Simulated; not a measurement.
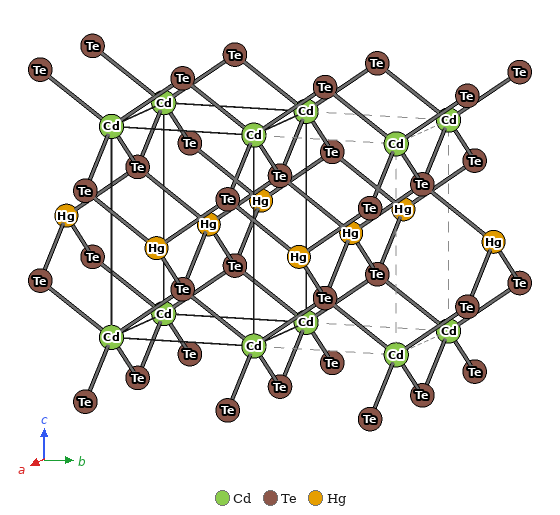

The compound is CdHgTe₂ (space group P-4m2, No. 115), taken as coordinates from a relaxation with DFT, PBE, plane waves, PAW; the starting structure was generated, so it need not be a known form of this composition.

Bonds are taken as Cd–Te below 3.2 Å and Hg–Te below 3.2 Å; no other contact counts. Simplification: prune 0- and 1-connected atoms, fold 2-connected ones into links.

### What kind of net remains, and which atoms are its nodes?

A uninodal 4-connected, three-periodic net: Cd, Te and Hg are 4-connected nodes.

### Which named net is it?

It is the dia net, known from diamond, zinc blende and cristobalite.

### Is the net interpenetrated?

It is a single net, without interpenetration.

### Give the first ten terms of the coordination sequence (nodes one, two, three … edges away).

Cd, Te and Hg: 4, 12, 24, 42, 64, 92, 124, 162, 204, 252.

The simplified net, drawn on the atoms' positions. Nodes are coloured by element. Edges to nodes outside the piece are drawn as stubs.

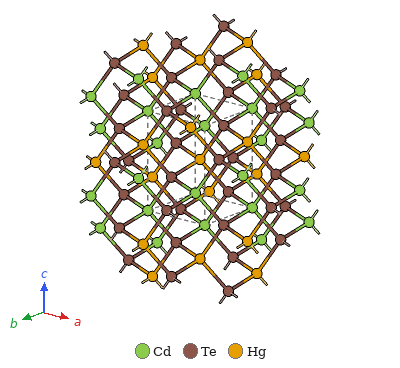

The PBE relaxation behind this (4 atoms in its input) took 43 s (wall time) on 2 threads of Intel Xeon Platinum 8259CL (Skylake/Cascade Lake). The command was `dft run input.yaml --threads 2 --pin off --max-ram 2211MiB --backend cpu --events-out ev --progress --plain --runs-dir out`. The host was shared with other jobs. The program was a development build.
